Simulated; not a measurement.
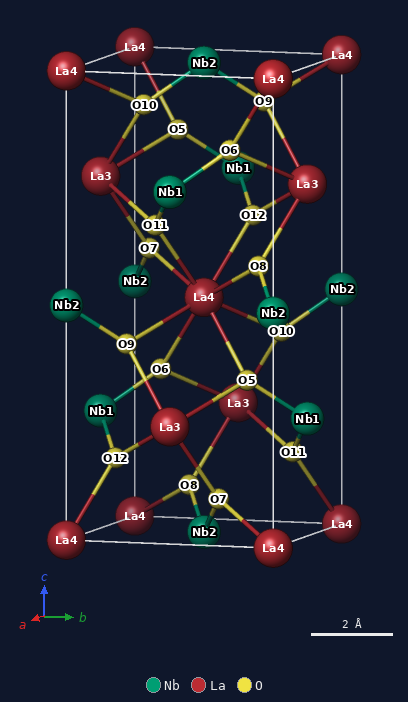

The input geometry (ball-and-stick view of the cell 2 times as large as that of the calculation, set on its symmetry axes, seen slightly off an axis; atoms are numbered from 1 in the order of the input). An atom can appear more than once, as a periodic image.

## Run report: LaNbO4, geometry relaxation (part 1 of 2)

The run: geometry relaxation of LaNbO4 (I4₁/a, 12 atoms in the cell). Method and program: DFT PBE+U, scalar-relativistic, plane waves, PAW, Ueff = 5.5 eV on O p, no spin polarisation.

The structure was built on a prototype by a generator; it need not be a known phase. Figures and captions count atoms from 1; the log counts them from 0 in places.

What the program printed:
```
Nb: projections on atomic orbitals take those of the free atom [Ar 3d10] 4s2 4p6 4d4 5s1, of charge +0.00 (hamiltonian.pseudopotentials.projection_atoms); the dataset's partial waves leave at most 4.9e-6 of an orbital's norm unspanned inside its sphere
La: projections on atomic orbitals take those of the free atom [Kr 4d10] 4f0 5s2 5p6 5d1 6s2, of charge +0.00 (hamiltonian.pseudopotentials.projection_atoms); the dataset's partial waves leave at most 1.9e-5 of an orbital's norm unspanned inside its sphere
O: projections on atomic orbitals take those of the free atom [He] 2s2 2p4, of charge +0.00 (hamiltonian.pseudopotentials.projection_atoms); the dataset's partial waves leave at most 1.9e-8 of an orbital's norm unspanned inside its sphere
Engine: dft, aarch64-unknown-linux-gnu
Pseudopotentials: kind: paw
Pseudopotential: Nb, paw, valence charge 13, recommended cutoff 420 eV (normal), Nb.paw
Pseudopotential: La, paw, valence charge 11, recommended cutoff 420 eV (normal), La.paw
Pseudopotential: O, paw, valence charge 6, recommended cutoff 420 eV (normal), O.paw
Functional definition: PBE
  parameter kappa = 0.804
  parameter beta = 0.06672455060314922
  exchange = pbe_x(kappa = kappa, mu = beta*pi^2/3)
  correlation = pbe_c(beta = beta)
Crystal: 12 atoms, lattice volume = 171.799 Å³
Basis set: ecut = 420 eV, 3379 PW (Γ), exchange–correlation on 96×96×96 points (8 copies of the dense FFT grid, shifted against one another)
Bands: 60, of which v1, the nominal top of the filled ones, is band 48 counted from 1 (47 counted from 0)
Symmetry: 8 space group operations
Space group: I41/a (ITA 88), of the structure as read, at distance tolerance 5.6e-5 Å
k-points: 36 of 216
Non-local potential: Nb, projectors of the file, l = 0: 3, l = 1: 2, l = 2: 2, l = 3: 1
Non-local potential: La, projectors of the file, l = 0: 3, l = 1: 2, l = 2: 2, l = 3: 3
Non-local potential: O, projectors of the file, l = 0: 2, l = 1: 2, l = 2: 1
PAW form: soft (Blöchl's): semilocal exchange-correlation on the pseudo side does not see the compensation charge
PAW one-centre angular grid: Nb, 590 points (default); XC on 64 Gauss nodes
PAW one-centre angular grid: La, 590 points (default); XC on 64 Gauss nodes
PAW one-centre angular grid: O, 110 points (default); XC on 64 Gauss nodes
Initial density: superposition of atomic densities (chi_scale 0.1, normalization cell, long waves of neutral atoms under a Hubbard term (reshape's long-wave potential 0.01 eV rms, cloud 2.73 Å wide))
Initial wavefunctions: pseudopotential atomic-orbital guess
Functional: x = pbe(κ = 0.804, μ = 0.2195149727645171), c = pbe(β = 0.06672455060314922)
SCF iter   1: F=—  HF=-26143.722281 eV  |F-HF|=—  |Δ(HF+E_count)|=         —  Δρ=8.41e-2  dr2=1.92e1  ethr=3.10e-3  ⟨swp⟩=4.9  Hψ=6882  notcnv=0
preconditioner: auto → Resta (q_TF=auto, 2.476 Å⁻¹)  ε∞=6.6  [insulator: Δε(μ)=3.765 eV  Ē_g=10.413 eV  σ=0.100 eV  W_gap=1.00  n_scr=36 (ndim 8)  ℏωp=24.7 eV  f_vac=0.000  D(μ)=0.00/eV (n_scr^D=0)  ε∞_Penn≈6.6]
SCF iter   2: F=—  HF=-26142.574407 eV  |F-HF|=—  |Δ(HF+E_count)|=    1.15e0  Δρ=3.94e-2  dr2=2.70e0  ethr=3.10e-3  ⟨swp⟩=4.0  Hψ=4950  notcnv=0  defer=1
SCF iter   3: F=—  HF=-26142.852192 eV  |F-HF|=—  |Δ(HF+E_count)|=   2.78e-1  Δρ=1.68e-2  dr2=6.11e-1  ethr=2.82e-3  ⟨swp⟩=6.0  Hψ=7325  notcnv=0  defer=178
SCF iter   4: F=—  HF=-26142.880592 eV  |F-HF|=—  |Δ(HF+E_count)|=   2.84e-2  Δρ=5.46e-3  dr2=4.99e-2  ethr=6.37e-4  ⟨swp⟩=5.9  Hψ=4273  notcnv=0  defer=262
SCF iter   5: F=—  HF=-26142.902388 eV  |F-HF|=—  |Δ(HF+E_count)|=   2.18e-2  Δρ=1.32e-3  dr2=4.75e-3  ethr=5.19e-5  ⟨swp⟩=2.5  Hψ=4033  notcnv=0  defer=281
SCF iter   6: F=—  HF=-26142.906636 eV  |F-HF|=—  |Δ(HF+E_count)|=   4.25e-3  Δρ=5.29e-4  dr2=8.49e-4  ethr=4.95e-6  ⟨swp⟩=2.9  Hψ=3704  notcnv=0  defer=281
SCF iter   7: F=—  HF=-26142.906912 eV  |F-HF|=—  |Δ(HF+E_count)|=   2.76e-4  Δρ=1.44e-4  dr2=4.31e-5  ethr=8.84e-7  ⟨swp⟩=2.0  Hψ=3350  notcnv=0  defer=281
SCF iter   8: F=—  HF=-26142.906813 eV  |F-HF|=—  |Δ(HF+E_count)|=   9.86e-5  Δρ=3.00e-5  dr2=1.89e-6  ethr=4.49e-8  ⟨swp⟩=2.0  Hψ=3639  notcnv=0  defer=281
SCF iter   9: F=-26142.906814 eV  HF=-26142.906814 eV  |F-HF|=5.58e-8  |Δ(HF+E_count)|=   1.44e-6  Δρ=5.01e-6  dr2=4.29e-8  ethr=1.04e-10  ⟨swp⟩=15.6  Hψ=15669  notcnv=0
SCF 1 converged in 9 iterations: F = -26142.906814 eV  dr2 = 4.29e-8
  greatest PAW one-centre occupation: 0.999 electrons in one spin orbital (limit 2), on the Nb atom at site 1 (counted from 0), in its partial waves of l = 0
relax step   1: F+E_penalty+E_count = -26142.90681448 eV  Δ(F+E_penalty+E_count) = +0.000e0 eV  max|allowed force component| = 8.054e-1 eV/Å  Δτ_max = 0.0000 Å  P = +6.395 GPa  Ω = 171.799 Å³  (9 SCF iters, dr2 threshold 1.00e-7 eV, accepted)
Crystal: 12 atoms, lattice volume = 179.296 Å³
Basis set: ecut = 420 eV, 3491 PW (Γ), exchange–correlation on 96×96×96 points (8 copies of the dense FFT grid, shifted against one another)
Initial density: handed on by an earlier stage of this run
Initial wavefunctions: those handed on with the density
iter 1 solved again at ethr=8.17e-5 eV; its pass at ethr=3.10e-3 eV (dr2=7.85e-2 eV) is discarded
SCF iter   1: F=—  HF=-26143.031510 eV  |F-HF|=—  |Δ(HF+E_count)|=         —  Δρ=7.29e-3  dr2=7.85e-2  ethr=8.17e-5  ⟨swp⟩=1.4  Hψ=11691  notcnv=0
preconditioner: auto → Resta (q_TF=auto, 2.459 Å⁻¹)  ε∞=5.5  [insulator: Δε(μ)=4.834 eV  Ē_g=11.444 eV  σ=0.100 eV  W_gap=1.00  n_scr=36 (ndim 8)  ℏωp=24.2 eV  f_vac=0.047  D(μ)=0.00/eV (n_scr^D=0)  ε∞_Penn≈5.5]
SCF iter   2: F=—  HF=-26143.016672 eV  |F-HF|=—  |Δ(HF+E_count)|=   1.48e-2  Δρ=2.93e-3  dr2=1.52e-2  ethr=8.17e-5  ⟨swp⟩=2.0  Hψ=3261  notcnv=0
SCF iter   3: F=—  HF=-26143.015485 eV  |F-HF|=—  |Δ(HF+E_count)|=   1.19e-3  Δρ=1.56e-3  dr2=5.25e-3  ethr=1.58e-5  ⟨swp⟩=2.2  Hψ=2820  notcnv=0
SCF iter   4: F=—  HF=-26143.015370 eV  |F-HF|=—  |Δ(HF+E_count)|=   1.14e-4  Δρ=3.33e-4  dr2=2.77e-4  ethr=5.47e-6  ⟨swp⟩=3.0  Hψ=4248  notcnv=0
SCF iter   5: F=—  HF=-26143.015367 eV  |F-HF|=—  |Δ(HF+E_count)|=   3.14e-6  Δρ=8.24e-5  dr2=1.54e-5  ethr=2.89e-7  ⟨swp⟩=2.0  Hψ=3040  notcnv=0
SCF iter   6: F=—  HF=-26143.015395 eV  |F-HF|=—  |Δ(HF+E_count)|=   2.81e-5  Δρ=2.31e-5  dr2=1.32e-6  ethr=1.61e-8  ⟨swp⟩=2.0  Hψ=3593  notcnv=0
SCF iter   7: F=-26143.015398 eV  HF=-26143.015398 eV  |F-HF|=9.08e-8  |Δ(HF+E_count)|=   2.64e-6  Δρ=5.15e-6  dr2=5.49e-8  ethr=1.25e-9  ⟨swp⟩=9.1  Hψ=10407  notcnv=0
SCF 2 converged in 7 iterations: F = -26143.015398 eV  dr2 = 5.49e-8
relax step   2: F+E_penalty+E_count = -26143.01539782 eV  Δ(F+E_penalty+E_count) = -1.086e-1 eV  max|allowed force component| = 1.302e-1 eV/Å  Δτ_max = 0.0259 Å  P = -1.917 GPa  Ω = 179.296 Å³  energy of the carried Pulay correction = -2.458e-2 eV  (7 SCF iters, dr2 threshold 1.20e-6 eV, accepted)
Crystal: 12 atoms, lattice volume = 176.101 Å³
Basis set: ecut = 420 eV, 3459 PW (Γ), exchange–correlation on 96×96×96 points (8 copies of the dense FFT grid, shifted against one another)
iter 1 solved again at ethr=4.06e-5 eV; its pass at ethr=3.10e-3 eV (dr2=3.90e-2 eV) is discarded
SCF iter   1: F=—  HF=-26143.070449 eV  |F-HF|=—  |Δ(HF+E_count)|=         —  Δρ=3.21e-3  dr2=3.92e-2  ethr=4.06e-5  ⟨swp⟩=1.1  Hψ=10853  notcnv=0
preconditioner: auto → Resta (q_TF=auto, 2.466 Å⁻¹)  ε∞=5.5  [insulator: Δε(μ)=4.921 eV  Ē_g=11.518 eV  σ=0.100 eV  W_gap=1.00  n_scr=36 (ndim 8)  ℏωp=24.4 eV  f_vac=0.034  D(μ)=0.00/eV (n_scr^D=0)  ε∞_Penn≈5.5]
SCF iter   2: F=—  HF=-26143.062996 eV  |F-HF|=—  |Δ(HF+E_count)|=   7.45e-3  Δρ=1.50e-3  dr2=5.62e-3  ethr=4.06e-5  ⟨swp⟩=2.1  Hψ=3349  notcnv=0
SCF iter   3: F=—  HF=-26143.062007 eV  |F-HF|=—  |Δ(HF+E_count)|=   9.89e-4  Δρ=6.89e-4  dr2=1.54e-3  ethr=5.86e-6  ⟨swp⟩=2.0  Hψ=2952  notcnv=0
SCF iter   4: F=—  HF=-26143.061719 eV  |F-HF|=—  |Δ(HF+E_count)|=   2.88e-4  Δρ=2.08e-4  dr2=1.10e-4  ethr=1.60e-6  ⟨swp⟩=2.4  Hψ=3518  notcnv=0
SCF iter   5: F=—  HF=-26143.061566 eV  |F-HF|=—  |Δ(HF+E_count)|=   1.53e-4  Δρ=6.31e-5  dr2=8.44e-6  ethr=1.15e-7  ⟨swp⟩=2.1  Hψ=3835  notcnv=0
SCF iter   6: F=-26143.061573 eV  HF=-26143.061573 eV  |F-HF|=6.25e-7  |Δ(HF+E_count)|=   6.60e-6  Δρ=1.43e-5  dr2=4.55e-7  ethr=1.25e-9  ⟨swp⟩=10.9  Hψ=11112  notcnv=0
SCF 3 converged in 6 iterations: F = -26143.061573 eV  dr2 = 4.55e-7
relax step   3: F+E_penalty+E_count = -26143.06157324 eV  Δ(F+E_penalty+E_count) = -4.618e-2 eV  max|allowed force component| = 3.970e-2 eV/Å  Δτ_max = 0.0139 Å  P = -0.249 GPa  Ω = 176.101 Å³  energy of the carried Pulay correction = -1.423e-2 eV  (6 SCF iters, dr2 threshold 1.20e-6 eV, accepted)
Initial wavefunctions: pseudopotential atomic-orbital guess (no wavefunctions were taken with the density)
iter 1 solved again at ethr=1.34e-7 eV; its pass at ethr=3.10e-3 eV (dr2=1.28e-4 eV) is discarded
SCF iter   1: F=—  HF=-26143.077731 eV  |F-HF|=—  |Δ(HF+E_count)|=         —  Δρ=2.53e-4  dr2=1.31e-5  ethr=1.34e-7  ⟨swp⟩=6.1  Hψ=15666  notcnv=0
preconditioner: auto → Resta (q_TF=auto, 2.466 Å⁻¹)  ε∞=5.5  [insulator: Δε(μ)=4.873 eV  Ē_g=11.556 eV  σ=0.100 eV  W_gap=1.00  n_scr=36 (ndim 8)  ℏωp=24.4 eV  f_vac=0.037  D(μ)=0.00/eV (n_scr^D=0)  ε∞_Penn≈5.5]
SCF iter   2: F=—  HF=-26143.078171 eV  |F-HF|=—  |Δ(HF+E_count)|=   4.40e-4  Δρ=1.24e-4  dr2=4.37e-6  ethr=1.36e-8  ⟨swp⟩=2.0  Hψ=3569  notcnv=0
SCF iter   3: F=—  HF=-26143.078118 eV  |F-HF|=—  |Δ(HF+E_count)|=   5.21e-5  Δρ=5.30e-5  dr2=5.71e-7  ethr=4.55e-9  ⟨swp⟩=2.0  Hψ=2851  notcnv=0
SCF iter   4: F=—  HF=-26143.078143 eV  |F-HF|=—  |Δ(HF+E_count)|=   2.50e-5  Δρ=4.00e-6  dr2=2.41e-8  ethr=5.95e-10  ⟨swp⟩=2.0  Hψ=3671  notcnv=0
SCF iter   5: F=-26143.078143 eV  HF=-26143.078143 eV  |F-HF|=1.15e-8  |Δ(HF+E_count)|=   4.17e-8  Δρ=1.33e-6  dr2=5.29e-9  ethr=1.25e-11  ⟨swp⟩=4.2  Hψ=7535  notcnv=0
SCF 4 converged in 5 iterations: F = -26143.078143 eV  dr2 = 5.29e-9
relax step   4: F+E_penalty+E_count = -26143.07814345 eV  Δ(F+E_penalty+E_count) = -1.657e-2 eV  max|allowed force component| = 3.912e-2 eV/Å  Δτ_max = 0.0000 Å  P = -0.074 GPa  Ω = 176.101 Å³  stress off target by 3.49e-1 GPa  SCF on the basis re-selected at this cell (its energy is not comparable with the rows above)  (5 SCF iters)
```

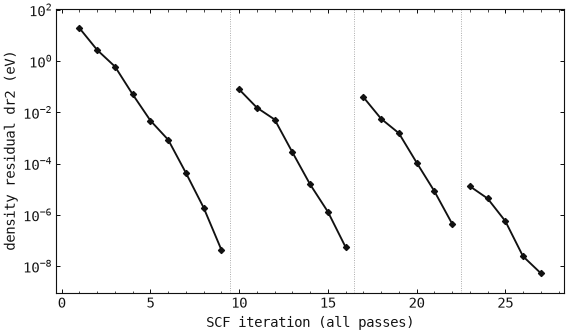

Convergence of the self-consistent field: density residual dr2 against the SCF iteration. The dotted lines part the SCF passes of the relaxation: geometry steps, rejected trials and re-solves on a re-selected basis. The passes take 9, 7, 6 and 5 iterations.

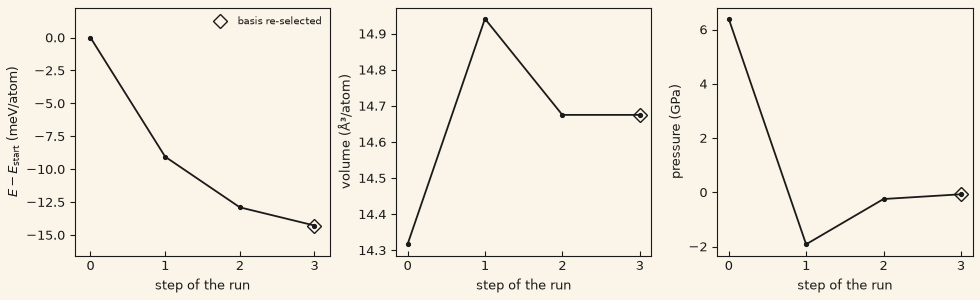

Progress of the relaxation, step by step (the first geometry is step 0 here and step 1 in the log).

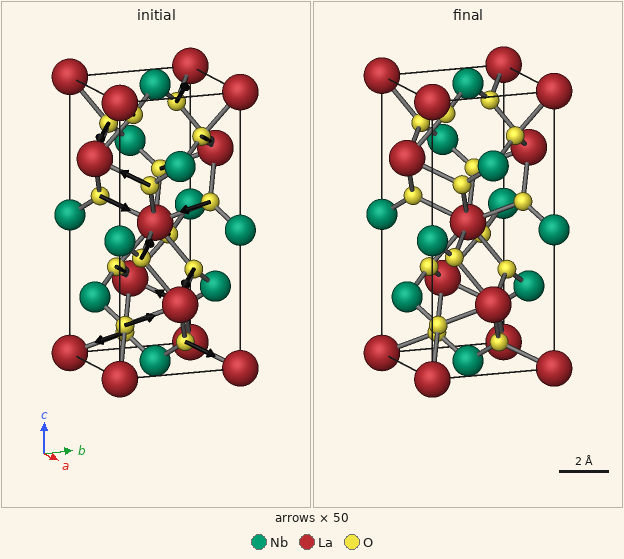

Before (left) and after (right) the relaxation, at one scale (ball-and-stick view of the cell 2 times as large as that of the calculation, set on its symmetry axes, seen slightly off an axis). The black arrows give the displacements (without the part carried along by the change of the cell), magnified 50 times. After 2 geometry steps the energy has fallen by 12.9 meV per atom. The largest force component goes from 0.81 to 0.039 eV/Å. The pressure goes from 6.40 to −0.07 GPa. The largest moves relative to the cell, 0.029 Å, are those of 8 atoms (O5, O6, O7, O8 and others). La and Nb stay in place. The volume changes by +2.5 %, with a = b 5.410 → 5.466 Å (+1.0 %), c 11.739 → 11.789 Å (+0.4 %). Among the contacts that change: Nb1–O11 1.839 → 1.870 Å, La3–O10 2.519 → 2.541 Å, La3–O11 2.557 → 2.552 Å. The space group stays I4_1/a (No. 88). A last SCF at the same geometry on a re-selected plane-wave basis shifts the energy by −1.4 meV per atom. (Atoms are counted from 1 in the order of the input.)

```
basis re-selected at this cell: Δ(F+E_penalty+E_count) = -1.657e-2 eV, ΔP = +0.175 GPa vs the last step (what re-selecting the basis moved, of the pressure what is left beyond the Pulay correction that the steps carried, after the strain that the cell walked since its last selection, with what the two solves' SCF thresholds leave and, on support functions, any second-order correction that the steps lacked; it is no measure of the basis error at this ecutwfc). This SCF's stress stands 3.49e-1 GPa from its target on what of the cell is left free (relax.cell.stress_tol is 5.00e-1 GPa) and its largest allowed force component is 3.91e-2 eV/Å (relax.f_tol is 5.00e-2 eV/Å): within both
SCF converged after 5 iterations
Free energy (F): -26143.078143 eV
Harris-Foulkes:  -26143.078143 eV  (|F-HF|=1.15e-8)
Internal energy: -26143.078143 eV  (E = F + TS)
E sigma→0 (E₀):  -26143.078143 eV
Fermi energy:    9.243764 eV
```

Timing: the PBE+U cell relaxation behind this (12 atoms in its input) needed 16 s of wall time on 8 threads of Arm Neoverse V2, with a peak memory of 1.3 GiB. Launch command: `dft run input.yaml --threads 8 --pin off --max-ram 14336MiB --backend cpu --events-out ev --progress --plain --runs-dir out`. The host was shared, and the program was a development build.
